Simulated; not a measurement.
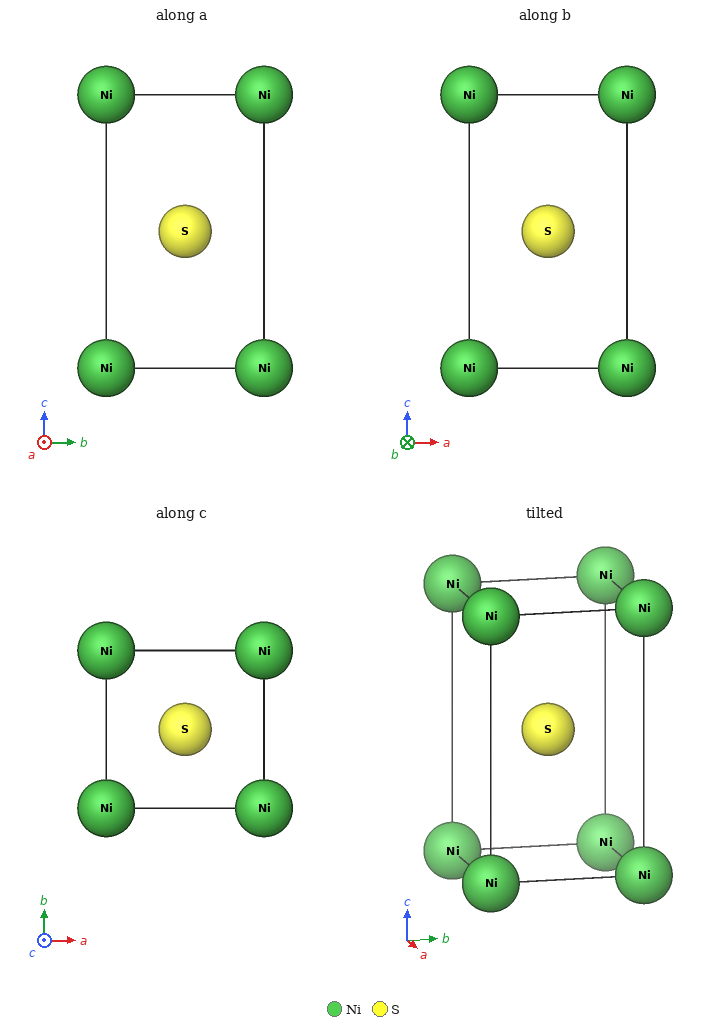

Shown here is a spheres-only view of the crystal, taken along the a axis, along the b axis, along the c axis and slightly off an axis. The box is the conventional unit cell; atoms on or close to its faces, edges and corners are drawn wherever they repeat.

Lattice parameters: a = 3.3367 Å, b = 3.3367 Å, c = 5.7837 Å, α = 90.000°, β = 90.000°, γ = 90.000°.

Express the structure as a CIF in P1 with every atom of the cell.

Answer.
```cif
data_structure
_symmetry_space_group_name_H-M 'P 1'
_symmetry_Int_Tables_number 1
_cell_length_a 3.3367
_cell_length_b 3.3367
_cell_length_c 5.7837
_cell_angle_alpha 90.000
_cell_angle_beta 90.000
_cell_angle_gamma 90.000
_cell_volume 64.39
loop_
_atom_site_label
_atom_site_type_symbol
_atom_site_fract_x
_atom_site_fract_y
_atom_site_fract_z
_atom_site_occupancy
Ni1 Ni 0.0000 0.0000 0.0000 1
S1 S 0.5000 0.5000 0.5000 1
```

Note that this is a generated cell, made by putting these elements into a known structure type (the compound may or may not exist in this form), and that it hasn't been relaxed. The program was used for an electronic-structure calculation on it.

At this level of theory the cell isn't at rest (stretched, at -12 GPa), so its distances can differ from those at equilibrium, the more so the softer the solid.

The run behind this (2 atoms in its input) needed 60 s on 2 threads (processor not recorded). Launch command: `dft run input.yaml --threads 2 --pin off --max-ram 5120MiB --backend cpu --events-out ev --progress --plain --runs-dir out`. The program was a development build.
